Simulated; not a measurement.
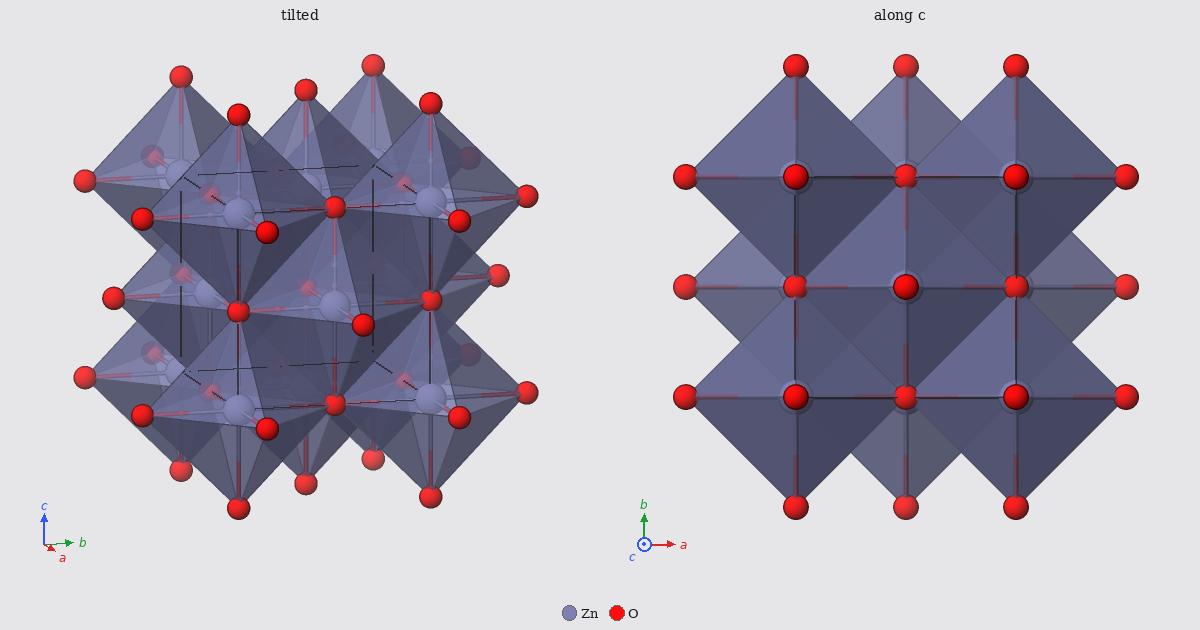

Shown here is a polyhedral view of the crystal, taken slightly off an axis and along the c axis. Thin lines show the conventional unit cell, with boundary atoms drawn in all their periodic places. A few atoms beyond the faces are included.

ZnO, rock salt (NaCl type), space group Fm-3m (No. 225), a = 4.305 Å, b = 4.305 Å, c = 4.305 Å, α = 90.00°, β = 90.00°, γ = 90.00°. Origin of the cell: a structure type filled with these elements by a generator (whether the compound takes this form wasn't checked). The cell was then strained or its atoms displaced on purpose. It went into a calculation with the program.

This one geometry was computed with an electronic-structure code (DFT, plane waves, PAW) at three levels of theory: HSE06, r2SCAN and PBE. It was relaxed with r2SCAN and then strained.

Which level gives the highest pressure at this volume, and what does that say about its equilibrium volume?

Answer. Highest: PBE (3.0 GPa), which points to the largest equilibrium volume. Lowest, with the smallest volume: r2SCAN (-4.8 GPa). Levels within 0.5 GPa of each other can't be told apart.

How does the band gap change with the level of theory?

Answer. PBE: a gap of 0.83 eV, indirect; r2SCAN: a gap of 1.44 eV, indirect; HSE06: a gap of 2.58 eV, indirect.

Collect the results in a table.

Answer.
| level | cutoff (eV) | k-mesh of the run's cell | gap (eV) | pressure (GPa) |
| --- | --- | --- | --- | --- |
| HSE06 | 420 | 8×8×8 | 2.58 | -3.9 |
| r2SCAN | 500 | 10×10×10 | 1.44 | -4.8 |
| PBE | 420 | 10×10×10 | 0.83 | 3.0 |

Gaps are taken on the k-mesh, the band path or extra points of each run.

Wall-clock times with 2 atoms in the input: PBE single point, 0.74 s; r2SCAN single point, 1.6 s; HSE06 single point, 36 s. They ran on 4 threads (processor not recorded). This isn't a like-for-like benchmark. The program was a development build.
